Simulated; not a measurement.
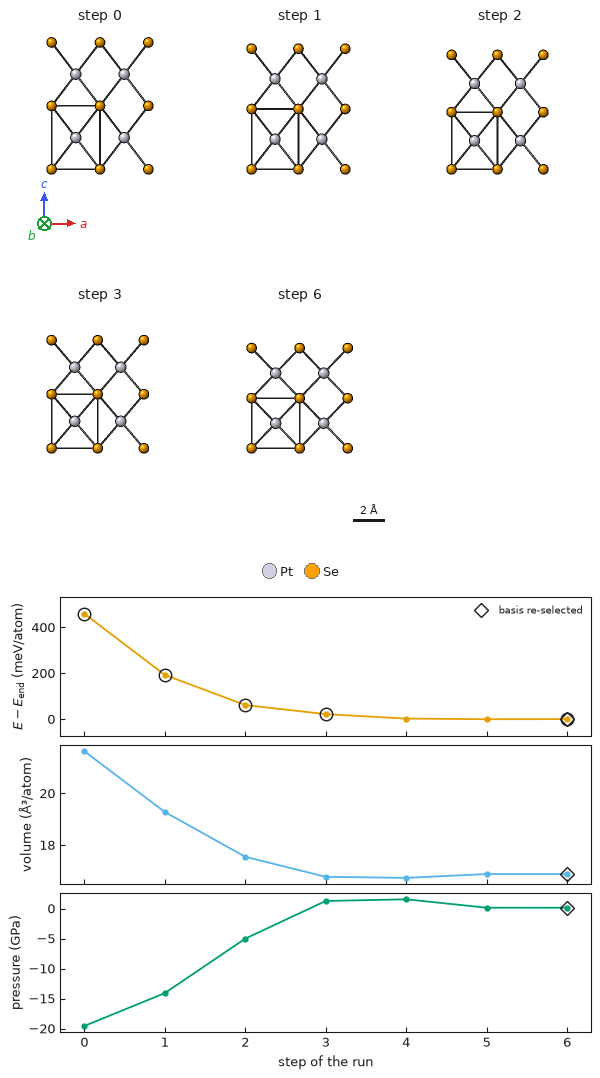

Frames of a relaxation of crystalline PtSe (built on the CuAu (L1_0)_123 type) (coarse preliminary run), marked on the history of the run. The picture is a ball-and-stick view of the cell of the calculation, repeated 2 × 1 × 2 with one cell outlined, seen along the b axis.

Case: CuAu (L1_0) type (P4/mmm, No. 123).

Theory: DFT r2SCAN, scalar-relativistic, plane waves, PAW.

Input
```yaml
crystal:
  lattice:
    - [3.2077351364, 0.0, 0.0]
    - [0.0, 3.2077351364, 0.0]
    - [0.0, 0.0, 4.204424268]
  atoms:
    - { symbol: Pt, position: [0.5, 0.5, 0.5] }
    - { symbol: Se, position: [0.0, 0.0, 0.0] }
basis:
  ecutwfc: 500
kpoints:
  mp_grid: { grid: [6, 6, 4] }
hamiltonian:
  xc: r2scan
scf:
  occupations: { method: gaussian, width: 0.1 }
  lower_state_search: "off"
output:
  forces: true
  stress: true
  eigenvalues: true
relax:
  adjacent_minimum: "off"
  f_tol: 0.04
  max_steps: 70
  cell: { stress_tol: 0.4 }
```

Command:
```bash
dft run input.yaml --threads 1 --pin off --max-ram 2560MiB --backend cpu --events-out ev --progress --plain --runs-dir out
```

Describe the path.

Answer. No atom moves by more than 0.005 Å relative to the cell. Cell: a = b 3.208 → 3.187 Å (−0.6 %), c 4.204 → 3.323 Å (−21.0 %). Volume −22.0 %. Among the contacts that change: Se2–Se2 4.204 → 3.323 Å, Pt1–Se2 3.093 → 2.800 Å. The space group stays P4/mmm (No. 123). After 5 accepted moves (6 points after the start) the energy has fallen by 460 meV per atom. All forces vanish by symmetry, so only the cell relaxes. The pressure goes from −19.57 to 0.13 GPa. The SCF was repeated once at an unchanged geometry on a basis and grid sized afresh for the cell, which shifted the energy by 0.5 meV per atom at most. Energy changes below include the shifts from bases selected anew. From step 0 to 1: volume −10.9 %, energy −267 meV per atom. From step 1 to 2: volume −9.0 %, energy −131 meV per atom. From step 2 to 3: volume −4.4 %, energy −39.7 meV per atom. From step 3 to 6: volume +0.6 %, energy −21.7 meV per atom.

```json
{"step": "0", "E − E(0), meV/atom": "0.00", "pressure, GPa": "-19.57", "volume, Å³/atom": "21.631", "note": ""}
{"step": "1", "E − E(0), meV/atom": "-267.13", "pressure, GPa": "-14.09", "volume, Å³/atom": "19.280", "note": ""}
{"step": "2", "E − E(0), meV/atom": "-398.37", "pressure, GPa": "-5.02", "volume, Å³/atom": "17.546", "note": ""}
{"step": "3", "E − E(0), meV/atom": "-438.08", "pressure, GPa": "1.25", "volume, Å³/atom": "16.771", "note": ""}
{"step": "4", "E − E(0), meV/atom": "-457.39", "pressure, GPa": "1.53", "volume, Å³/atom": "16.729", "note": ""}
{"step": "5", "E − E(0), meV/atom": "-460.22", "pressure, GPa": "0.13", "volume, Å³/atom": "16.877", "note": ""}
{"step": "6", "E − E(0), meV/atom": "-459.74", "pressure, GPa": "0.13", "volume, Å³/atom": "16.877", "note": "same geometry, new basis"}
```

Limits of the set-up: the k-point mesh may be coarse for a cell with partly filled bands.

Time and hardware: the r2SCAN cell relaxation behind this (2 atoms in its input) took 14 s of wall time on one thread of Intel Xeon 6975P-C (Granite Rapids), with a peak memory of 0.48 GiB. The host was shared, so the time is rough. The program was a development build.
